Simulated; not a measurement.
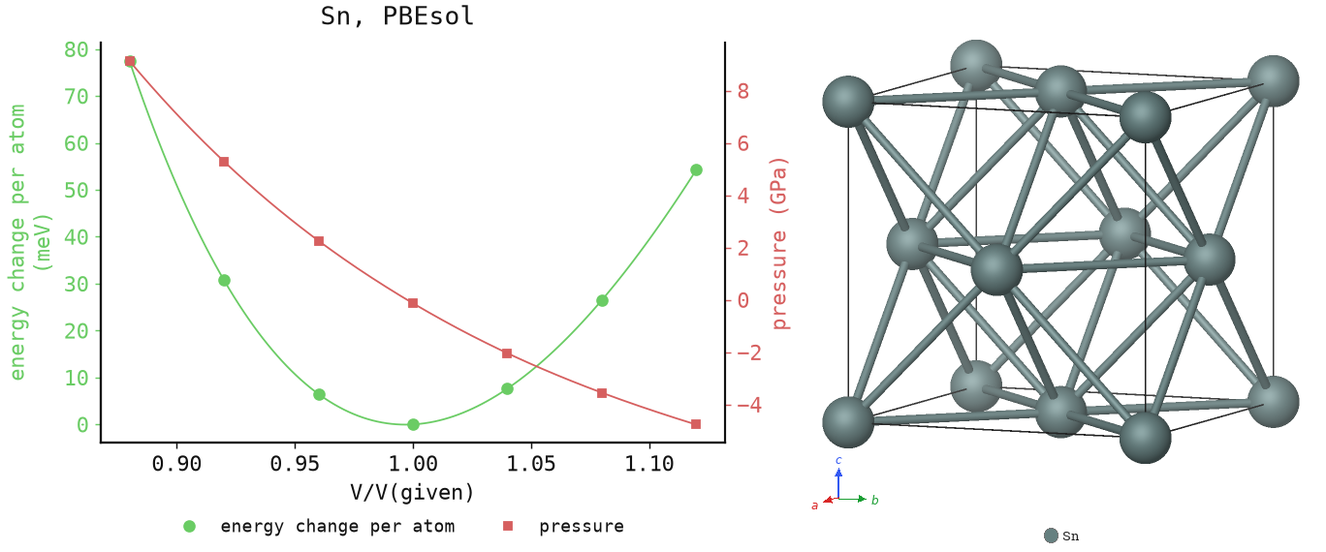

Plotted: energy change per atom and pressure against V/V(given) for Sn, space group Fm-3m (No. 225). The conventional cell is drawn beside the plot.

Structure:
```cif
data_structure
_symmetry_space_group_name_H-M 'P 1'
_symmetry_Int_Tables_number 1
_cell_length_a 3.3486
_cell_length_b 3.3486
_cell_length_c 3.3486
_cell_angle_alpha 60.000
_cell_angle_beta 60.000
_cell_angle_gamma 60.000
_cell_volume 26.55
loop_
_atom_site_label
_atom_site_type_symbol
_atom_site_fract_x
_atom_site_fract_y
_atom_site_fract_z
_atom_site_occupancy
Sn1 Sn 0.00000 0.00000 0.00000 1
```

How it was computed, with an electronic-structure code: plane-wave DFT, scalar-relativistic PAW made under PBE with cores redone for the functional, no dispersion; the given relaxed cell is scaled uniformly, energy at zero smearing counts from the unscaled cell, pressure at the given Fermi-Dirac smearing is positive in compression. Level: PBEsol, no spin polarisation.

```csv
setting,value
wave cutoff,420 eV
smearing width,0.1 eV
k mesh,13×13×13
```

V(given) is 26.55 Å³/atom.

Give the fitted equation-of-state parameters.

A third-order Birch–Murnaghan fit gives V0 = 26.47 Å³/atom, B0 = 53.8 GPa and B′ = 4.7.

Read off the course of the pressure.

It falls from 9.13 GPa at V/V(given) 0.88 to −4.77 GPa at 1.12, and changes sign near 1.00.

The computed values:

| V/V(given) | energy change per atom (meV) | pressure (GPa) |
| --- | --- | --- |
| 0.88 | 77.45 | 9.13 |
| 0.92 | 30.74 | 5.29 |
| 0.96 | 6.49 | 2.26 |
| 1.00 | 0.00 | −0.13 |
| 1.04 | 7.63 | −2.04 |
| 1.08 | 26.49 | −3.55 |
| 1.12 | 54.27 | −4.77 |

Cost: 7 timed runs behind this (PBEsol equation of state) took 0.88 to 1.2 s of wall time each (median 1.1 s), on 2 threads of Arm Neoverse V1. Launch command: `dft run input.yaml --threads 2 --pin off --max-ram 5120MiB --backend cpu --events-out ev --progress --plain --runs-dir out`. The hosts were shared, and the program was a development build.
